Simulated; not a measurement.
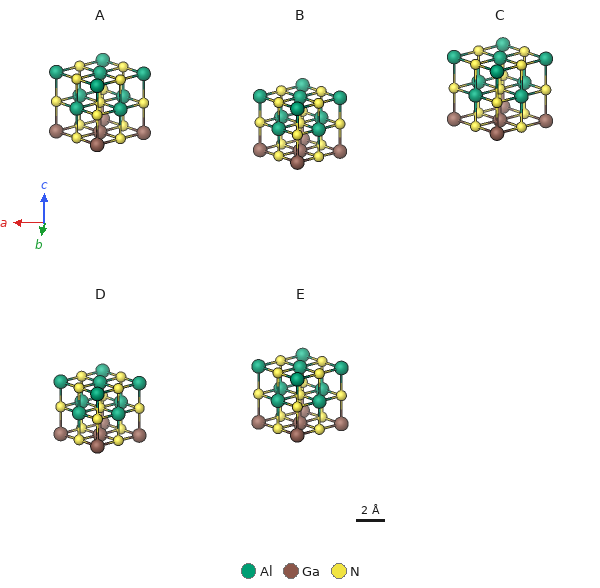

5 geometries from one relaxation of a crystal of Al3Ga2N5 (a generated structure, set up in I4/mmm) (coarse preliminary run), in shuffled order. A ball-and-stick model of the atoms within 4.2 Å of the atom that moves most (axes of the conventional cell (2 times the calculation's cell)), seen from a free direction. Lengths and directions refer to the drawn axes.

Theory: DFT PBE, scalar-relativistic, plane waves, PAW. Settings: plane-wave cutoff 420 eV; k-point mesh 8 × 8 × 8; occupations gaussian; smearing width 0.1 eV; no spin polarisation; cell and atoms relaxed; force threshold 0.04 eV/Å; at most 70 steps.

> Put them in the order of the run, from the start to the converged end.

C, A, E, D, B. They are steps 0, 1, 2, 3, 9, at +823 meV per atom, +379 meV per atom, +68.4 meV per atom, +23.0 meV per atom relative to the last. The energy falls by 823 meV per atom in 7 accepted moves (9 points after the start). The largest force component goes from 0.41 to 0.0027 eV/Å. The pressure goes from −38.55 to 0.00 GPa. At 2 points the geometry stayed and the basis and grid were re-selected for the new cell (energy shift of 2.9 meV per atom at most each time). The largest moves relative to the cell, 0.077 Å, are those of N atoms. By element the largest moves are N 0.077 Å, Al 0.066 Å, Ga 0.043 Å. The volume changes by −33.8 %, with a = b 3.371 → 2.933 Å (−13.0 %), c 23.833 → 20.835 Å (−12.6 %). Some distances before and after: Al–N 2.383 → 2.007 Å, Al–N 2.383 → 2.074 Å, Ga–N 2.383 → 2.074 Å, Ga–N 2.383 → 2.117 Å. The space group stays I4/mmm (No. 139).

The PBE cell relaxation behind this (10 atoms in its input) took 2 min on 4 threads of Intel Xeon at 2.5 GHz (Skylake/Cascade Lake), with a peak memory of 0.67 GiB. Launch command: `dft run input.yaml --threads 4 --pin off --max-ram 8192MiB --backend cpu --events-out ev --progress --plain --runs-dir out`. The host was shared, and the program was a development build.
